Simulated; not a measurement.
# SiC: geometry relaxation (part 2 of 2)

Continued. System: SiC (Pmma, 4 atoms in the cell). Method: DFT, r2SCAN, plane waves, PAW, no spin polarisation; cutoff 500 eV, 8×8×6 k-mesh, Fermi–Dirac smearing of 0.02 eV. The structure was built on a prototype by a generator. The geometry comes from this level: PBE.

Geometry of the input (Å; fractional positions):
```
2.5943  0.0000  0.0000
0.0000  3.4033  0.0000
0.0000  0.0000  4.8940
C  0.7500  0.0000  0.9117
C  0.2500  0.0000  0.0883
Si 0.2500  0.5000  0.2887
Si 0.7500  0.5000  0.7113
```

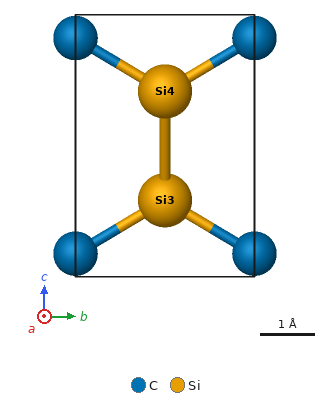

The geometry at step 3 of the log (ball-and-stick view of the cell of the calculation, along the a axis; atoms are numbered from 1 in the order of the input).

Log, continued
```
SCF iter   1: F=—  HF=-1779.072603 eV  |F-HF|=—  |Δ(HF+E_count)|=         —  Δρ=1.09e-3  dr2=4.67e-4  dr2_τ=6.85e-4  ethr=3.10e-6  ⟨swp⟩=2.4  Hψ=9815  notcnv=0
preconditioner: auto → none  [insulator: Δε(μ)=0.076 eV  Ē_g=11.585 eV  σ=0.020 eV  W_gap=0.72  n_scr=8 (ndim 8)  ℏωp=22.7 eV  f_vac=0.000  D(μ)=0.82/eV (n_scr^D=2)  ε∞_Penn≈4.8]
SCF iter   2: F=—  HF=-1779.072573 eV  |F-HF|=—  |Δ(HF+E_count)|=   3.00e-5  Δρ=5.22e-4  dr2=1.11e-4  dr2_τ=2.33e-6  ethr=2.92e-6  ⟨swp⟩=2.4  Hψ=1807  notcnv=0
SCF iter   3: F=—  HF=-1779.072583 eV  |F-HF|=—  |Δ(HF+E_count)|=   9.50e-6  Δρ=2.69e-4  dr2=5.74e-5  dr2_τ=2.59e-6  ethr=6.91e-7  ⟨swp⟩=2.2  Hψ=1840  notcnv=0
SCF iter   4: F=—  HF=-1779.072576 eV  |F-HF|=—  |Δ(HF+E_count)|=   7.14e-6  Δρ=8.31e-5  dr2=1.48e-6  dr2_τ=9.18e-8  ethr=3.59e-7  ⟨swp⟩=2.2  Hψ=1622  notcnv=0
SCF iter   5: F=—  HF=-1779.072579 eV  |F-HF|=—  |Δ(HF+E_count)|=   3.66e-6  Δρ=2.31e-5  dr2=1.21e-7  dr2_τ=5.53e-9  ethr=9.24e-9  ⟨swp⟩=2.4  Hψ=1980  notcnv=0
SCF iter   6: F=—  HF=-1779.072580 eV  |F-HF|=—  |Δ(HF+E_count)|=   1.11e-7  Δρ=3.14e-6  dr2=2.66e-9  dr2_τ=3.53e-11  ethr=7.58e-10  ⟨swp⟩=2.2  Hψ=1999  notcnv=0
SCF iter   7: F=—  HF=-1779.072580 eV  |F-HF|=—  |Δ(HF+E_count)|=   1.57e-9  Δρ=3.83e-7  dr2=5.08e-11  dr2_τ=3.38e-12  ethr=1.66e-11  ⟨swp⟩=2.0  Hψ=1933  notcnv=0
SCF iter   8: F=-1779.072580 eV  HF=-1779.072580 eV  |F-HF|=3.64e-12  |Δ(HF+E_count)|=  1.52e-11  Δρ=1.01e-7  dr2=2.13e-12  dr2_τ=6.27e-14  ethr=1.00e-12  ⟨swp⟩=4.9  Hψ=4359  notcnv=0
SCF 6 converged in 8 iterations: F = -1779.072580 eV  dr2 = 2.13e-12
relax step   6: F+E_penalty+E_count = -1779.07257955 eV  Δ(F+E_penalty+E_count) = -3.525e-4 eV  max|allowed force component| = 9.061e-3 eV/Å  Δτ_max = 0.0025 Å  P = +0.036 GPa  Ω = 42.733 Å³  energy of the carried Pulay correction = +6.240e-5 eV  (8 SCF iters, accepted)
Crystal: 4 atoms, lattice volume = 42.758 Å³
iter 1 solved again at ethr=8.53e-8 eV; its pass at ethr=3.10e-3 eV (dr2=1.37e-5 eV) is discarded
SCF iter   1: F=—  HF=-1779.072592 eV  |F-HF|=—  |Δ(HF+E_count)|=         —  Δρ=2.14e-4  dr2=1.35e-5  dr2_τ=1.81e-5  ethr=8.53e-8  ⟨swp⟩=2.6  Hψ=9621  notcnv=0
preconditioner: auto → none  [insulator: Δε(μ)=0.062 eV  Ē_g=11.580 eV  σ=0.020 eV  W_gap=0.65  n_scr=8 (ndim 8)  ℏωp=22.7 eV  f_vac=0.000  D(μ)=0.74/eV (n_scr^D=2)  ε∞_Penn≈4.8]
SCF iter   2: F=—  HF=-1779.072595 eV  |F-HF|=—  |Δ(HF+E_count)|=   3.26e-6  Δρ=9.94e-5  dr2=2.85e-6  dr2_τ=3.89e-8  ethr=8.44e-8  ⟨swp⟩=2.0  Hψ=1912  notcnv=0
SCF iter   3: F=—  HF=-1779.072597 eV  |F-HF|=—  |Δ(HF+E_count)|=   1.46e-6  Δρ=4.12e-5  dr2=1.66e-6  dr2_τ=7.21e-8  ethr=1.78e-8  ⟨swp⟩=2.4  Hψ=1861  notcnv=0
SCF iter   4: F=-1779.072596 eV  HF=-1779.072596 eV  |F-HF|=7.85e-9  |Δ(HF+E_count)|=   3.65e-7  Δρ=1.02e-5  dr2=3.74e-8  dr2_τ=5.09e-10  ethr=3.91e-10  ⟨swp⟩=4.0  Hψ=5339  notcnv=0
SCF 7 converged in 4 iterations: F = -1779.072596 eV  dr2 = 3.74e-8
relax step   7: F+E_penalty+E_count = -1779.07259628 eV  Δ(F+E_penalty+E_count) = -1.673e-5 eV  max|allowed force component| = 1.763e-3 eV/Å  Δτ_max = 0.0009 Å  P = -0.050 GPa  Ω = 42.758 Å³  energy of the carried Pulay correction = +5.913e-5 eV  (4 SCF iters, dr2 threshold 6.26e-8 eV, accepted)
Crystal: 4 atoms, lattice volume = 42.744 Å³
iter 1 solved again at ethr=1.30e-8 eV; its pass at ethr=3.10e-3 eV (dr2=2.07e-6 eV) is discarded
SCF iter   1: F=—  HF=-1779.072610 eV  |F-HF|=—  |Δ(HF+E_count)|=         —  Δρ=8.21e-5  dr2=2.20e-6  dr2_τ=2.35e-6  ethr=1.30e-8  ⟨swp⟩=2.7  Hψ=9680  notcnv=0
preconditioner: auto → none  [insulator: Δε(μ)=0.070 eV  Ē_g=11.582 eV  σ=0.020 eV  W_gap=0.69  n_scr=8 (ndim 8)  ℏωp=22.7 eV  f_vac=0.000  D(μ)=0.75/eV (n_scr^D=2)  ε∞_Penn≈4.8]
SCF iter   2: F=—  HF=-1779.072611 eV  |F-HF|=—  |Δ(HF+E_count)|=   9.47e-7  Δρ=3.81e-5  dr2=5.96e-7  dr2_τ=1.08e-8  ethr=1.30e-8  ⟨swp⟩=2.4  Hψ=1945  notcnv=0
SCF iter   3: F=—  HF=-1779.072611 eV  |F-HF|=—  |Δ(HF+E_count)|=   1.24e-7  Δρ=2.30e-5  dr2=3.43e-7  dr2_τ=1.29e-8  ethr=3.72e-9  ⟨swp⟩=2.3  Hψ=1794  notcnv=0
SCF iter   4: F=-1779.072611 eV  HF=-1779.072611 eV  |F-HF|=2.74e-9  |Δ(HF+E_count)|=   3.09e-8  Δρ=3.53e-6  dr2=2.80e-9  dr2_τ=2.21e-10  ethr=2.82e-10  ⟨swp⟩=3.6  Hψ=5030  notcnv=0
SCF 8 converged in 4 iterations: F = -1779.072611 eV  dr2 = 2.80e-9
relax step   8: F+E_penalty+E_count = -1779.07261067 eV  Δ(F+E_penalty+E_count) = -1.438e-5 eV  max|allowed force component| = 9.697e-4 eV/Å  Δτ_max = 0.0003 Å  P = +0.004 GPa  Ω = 42.744 Å³  energy of the carried Pulay correction = +6.099e-5 eV  (4 SCF iters, dr2 threshold 4.51e-8 eV, accepted)
Basis set: ecut = 500 eV, 1071 PW (Γ), exchange–correlation on 80×100×160 points (64 copies of the dense FFT grid, shifted against one another)
Initial wavefunctions: pseudopotential atomic-orbital guess (no wavefunctions were taken with the density)
iter 1 solved again at ethr=2.71e-7 eV; its pass at ethr=3.10e-3 eV (dr2=4.33e-5 eV) is discarded
SCF iter   1: F=—  HF=-1779.072546 eV  |F-HF|=—  |Δ(HF+E_count)|=         —  Δρ=1.81e-5  dr2=1.39e-8  dr2_τ=3.30e-8  ethr=2.71e-7  ⟨swp⟩=3.3  Hψ=12050  notcnv=0
eigensolver tolerance schedule: the retry pair's looser diagonalisation over-reported the residual by 3114.26 of it (diagonalisation noise at 0.37 of the residual, at the tolerance the schedule requests for it); recorded, not acted on — ethr = c·dr2/N_el stays at c = 1.0e-1
SCF iter   2: F=—  HF=-1779.072547 eV  |F-HF|=—  |Δ(HF+E_count)|=   1.14e-6  Δρ=9.19e-6  dr2=3.61e-9  dr2_τ=1.94e-9  ethr=8.69e-11  ⟨swp⟩=2.9  Hψ=2417  notcnv=0
SCF iter   3: F=—  HF=-1779.072547 eV  |F-HF|=—  |Δ(HF+E_count)|=   3.53e-8  Δρ=1.27e-6  dr2=1.68e-9  dr2_τ=7.79e-11  ethr=2.26e-11  ⟨swp⟩=2.0  Hψ=2006  notcnv=0
SCF iter   4: F=-1779.072547 eV  HF=-1779.072547 eV  |F-HF|=8.41e-12  |Δ(HF+E_count)|=  3.32e-10  Δρ=3.00e-7  dr2=2.78e-11  dr2_τ=1.84e-12  ethr=1.00e-12  ⟨swp⟩=4.2  Hψ=5507  notcnv=0
SCF 9 converged in 4 iterations: F = -1779.072547 eV  dr2 = 2.78e-11
relax step   9: F+E_penalty+E_count = -1779.07254742 eV  Δ(F+E_penalty+E_count) = +6.324e-5 eV  max|allowed force component| = 9.586e-4 eV/Å  Δτ_max = 0.0000 Å  P = +0.006 GPa  Ω = 42.744 Å³  stress off target by 1.61e-2 GPa  SCF on the basis re-selected at this cell (its energy is not comparable with the rows above)  (4 SCF iters)
basis re-selected at this cell: Δ(F+E_penalty+E_count) = +6.324e-5 eV, ΔP = +0.002 GPa vs the last step (what re-selecting the basis moved, of the pressure what is left beyond the Pulay correction that the steps carried, after the strain that the cell walked since its last selection, with what the two solves' SCF thresholds leave and, on support functions, any second-order correction that the steps lacked; it is no measure of the basis error at this ecutwfc). The dense FFT grid was sized anew with the basis: this SCF ran on 20×25×40 points, the steps before it on 20×25×36, so part of this shift can come from that change (see relax.cell in the input reference). This SCF's stress stands 1.61e-2 GPa from its target on what of the cell is left free (relax.cell.stress_tol is 5.00e-2 GPa) and its largest allowed force component is 9.59e-4 eV/Å (relax.f_tol is 5.00e-3 eV/Å): within both
SCF converged after 4 iterations
Free energy (F): -1779.072547 eV
Harris-Foulkes:  -1779.072547 eV  (|F-HF|=8.41e-12)
Internal energy: -1779.071444 eV  (E = F + TS)
E sigma→0 (E₀):  -1779.071996 eV
Entropy (-TS):   -0.001104 eV (-0.276 meV/atom)
Fermi energy:    11.467423 eV
--- Per-component energies (eV) ---
  E_band       = 46.218097
  E_kinetic    = 265.022231
  E_local      = -276.037647  (includes V_loc(G=0)·N_el)
  E_nonlocal   = 101.413861
  E_hartree    = 97.767649
  E_xc         = -199.896793
  E_vxc        = -233.771942  (∫ρ·V_xc dr)
  E_paw        = -1239.647434  (= ΣΔE_a)
  E_vpaw       = -17.126862  (= ΣTr[D̂ρ^β])
  E_aug_tail   = 0.000016  (compensation charges beyond the density's cutoff)
  E_vtau       = 11.183083  (kinetic-family band-sum trace: ∫τ·v_τ [+ j·A + Jᵃ·Aᵃ] dr)
  E_ewald      = -527.490913
  E_core_change = -0.202413  (= ΣΔE_core)
  E_smearing   = -0.001104  (= −TS)
  E_closure    = -0.000000  (closes the sum)
  Σ components = -1779.072547   (vs F -1779.072547, Δ=0.00e0)
--- Forces (eV/Å), atoms counted from 1 ---
  atom   1  C      0.00000000     0.00000000    -0.00035276
  atom   2  C      0.00000000     0.00000000     0.00035276
  atom   3  Si     0.00000000     0.00000000     0.00095863
  atom   4  Si     0.00000000     0.00000000    -0.00095863
  max |Σ_I F_I| component: 0.00e0 eV/Å
--- Stress (GPa, compression-positive) ---
       -0.002683       0.000000       0.000000
        0.000000       0.003290       0.000000
        0.000000       0.000000       0.016148
  P = ⅓ Tr σ = 0.0056 GPa (0.056 kbar)
--- Relaxed structure (8 steps of the walk, 7 accepted, 1 SCFs on fresh bases) ---
  F+E_penalty+E_count = -1779.07254742 eV   max|allowed force component| = 9.586e-4 eV/Å   (the final SCF, on the basis selected at the relaxed cell)
  cell:  # Å, volume = 42.7438 Å³
    - [2.576514622683026, 0.0, 0.0]
    - [0.0, 3.3574656397197065, 0.0]
    - [0.0, 0.0, 4.941164794539696]
  atoms:
    - { symbol: C, position: [0.7499999999999999, 0.0, 0.9125510327601897] }
    - { symbol: C, position: [0.25, 0.0, 0.08744896723981008] }
    - { symbol: Si, position: [0.25, 0.49999999999999994, 0.29243261922129965] }
    - { symbol: Si, position: [0.7499999999999999, 0.49999999999999994, 0.7075673807787001] }
```

Trajectory as extended XYZ (Å, eV, eV/Å), 9 frames, from step=1 to step=9
```
4
Lattice="2.5943 0.0000 0.0000 0.0000 3.4033 0.0000 0.0000 0.0000 4.8940" Properties=species:S:1:pos:R:3:forces:R:3 step=1 energy=-1779.06350 pressure_GPa=-1.96
C     1.9458    0.0000    4.4620    0.0000   0.0000  -0.1609
C     0.6486    0.0000    0.4320    0.0000   0.0000   0.1609
Si    0.6486    1.7017    1.4127    0.0000   0.0000   0.1594
Si    1.9458    1.7017    3.4814    0.0000   0.0000  -0.1594
4
Lattice="2.5812 0.0000 0.0000 0.0000 3.3836 0.0000 0.0000 0.0000 4.9104" Properties=species:S:1:pos:R:3:forces:R:3 step=2 energy=-1779.06999 pressure_GPa=-0.81
C     1.9359    0.0000    4.4736    0.0000   0.0000   0.1134
C     0.6453    0.0000    0.4367    0.0000   0.0000  -0.1134
Si    0.6453    1.6918    1.4266    0.0000   0.0000   0.0737
Si    1.9359    1.6918    3.4837    0.0000   0.0000  -0.0737
4
Lattice="2.5814 0.0000 0.0000 0.0000 3.3612 0.0000 0.0000 0.0000 4.9208" Properties=species:S:1:pos:R:3:forces:R:3 step=3 energy=-1779.07190 pressure_GPa=0.04
C     1.9361    0.0000    4.4857    0.0000   0.0000   0.1024
C     0.6454    0.0000    0.4351    0.0000   0.0000  -0.1024
Si    0.6454    1.6806    1.4377    0.0000   0.0000   0.0175
Si    1.9361    1.6806    3.4831    0.0000   0.0000  -0.0175
4
Lattice="2.5803 0.0000 0.0000 0.0000 3.3593 0.0000 0.0000 0.0000 4.9256" Properties=species:S:1:pos:R:3:forces:R:3 step=4 energy=-1779.07223 pressure_GPa=0.10
C     1.9352    0.0000    4.4917    0.0000   0.0000   0.0627
C     0.6451    0.0000    0.4339    0.0000   0.0000  -0.0627
Si    0.6451    1.6797    1.4399    0.0000   0.0000   0.0122
Si    1.9352    1.6797    3.4857    0.0000   0.0000  -0.0122
4
Lattice="2.5724 0.0000 0.0000 0.0000 3.3460 0.0000 0.0000 0.0000 4.9673" Properties=species:S:1:pos:R:3:forces:R:3 step=5 energy=-1779.07085 pressure_GPa=0.05 accepted=F
C     1.9293    0.0000    4.5384    0.0000   0.0000  -0.1397
C     0.6431    0.0000    0.4288    0.0000   0.0000   0.1397
Si    0.6431    1.6730    1.4579    0.0000   0.0000  -0.1000
Si    1.9293    1.6730    3.5094    0.0000   0.0000   0.1000
4
Lattice="2.5773 0.0000 0.0000 0.0000 3.3588 0.0000 0.0000 0.0000 4.9365" Properties=species:S:1:pos:R:3:forces:R:3 step=6 energy=-1779.07258 pressure_GPa=0.04
C     1.9330    0.0000    4.5042    0.0000   0.0000   0.0056
C     0.6443    0.0000    0.4323    0.0000   0.0000  -0.0056
Si    0.6443    1.6794    1.4431    0.0000   0.0000   0.0091
Si    1.9330    1.6794    3.4933    0.0000   0.0000  -0.0091
4
Lattice="2.5764 0.0000 0.0000 0.0000 3.3563 0.0000 0.0000 0.0000 4.9448" Properties=species:S:1:pos:R:3:forces:R:3 step=7 energy=-1779.07260 pressure_GPa=-0.05
C     1.9323    0.0000    4.5127    0.0000   0.0000   0.0006
C     0.6441    0.0000    0.4321    0.0000   0.0000  -0.0006
Si    0.6441    1.6781    1.4461    0.0000   0.0000   0.0018
Si    1.9323    1.6781    3.4987    0.0000   0.0000  -0.0018
4
Lattice="2.5765 0.0000 0.0000 0.0000 3.3575 0.0000 0.0000 0.0000 4.9412" Properties=species:S:1:pos:R:3:forces:R:3 step=8 energy=-1779.07261 pressure_GPa=0.00
C     1.9324    0.0000    4.5091    0.0000   0.0000  -0.0003
C     0.6441    0.0000    0.4321    0.0000   0.0000   0.0003
Si    0.6441    1.6787    1.4450    0.0000   0.0000   0.0010
Si    1.9324    1.6787    3.4962    0.0000   0.0000  -0.0010
4
Lattice="2.5765 0.0000 0.0000 0.0000 3.3575 0.0000 0.0000 0.0000 4.9412" Properties=species:S:1:pos:R:3:forces:R:3 step=9 energy=-1779.07255 pressure_GPa=0.01
C     1.9324    0.0000    4.5091    0.0000   0.0000  -0.0004
C     0.6441    0.0000    0.4321    0.0000   0.0000   0.0004
Si    0.6441    1.6787    1.4450    0.0000   0.0000   0.0010
Si    1.9324    1.6787    3.4962    0.0000   0.0000  -0.0010
```

Results in brief

```json
{"quantity": "outcome", "value": "converged"}
{"quantity": "space group (tolerance 0.01 Å)", "value": "Pmma (51)"}
{"quantity": "electrons treated", "value": "16"}
{"quantity": "free energy", "value": "−1779.0725 eV"}
{"quantity": "Fermi energy", "value": "11.467 eV"}
{"quantity": "pressure", "value": "0.01 GPa"}
{"quantity": "final volume", "value": "42.74 Å³"}
{"quantity": "largest force (length of the vector) at the end", "value": "0.001 eV/Å"}
{"quantity": "final cell", "value": "a = 2.577 Å, b = 3.357 Å, c = 4.941 Å, α = 90.00°, β = 90.00°, γ = 90.00°"}
{"quantity": "hardware", "value": "2 threads of an x86-64 CPU, shared host"}
{"quantity": "wall time", "value": "8.7 s (CPU time 17 s)"}
{"quantity": "peak memory", "value": "0.5 GiB"}
```
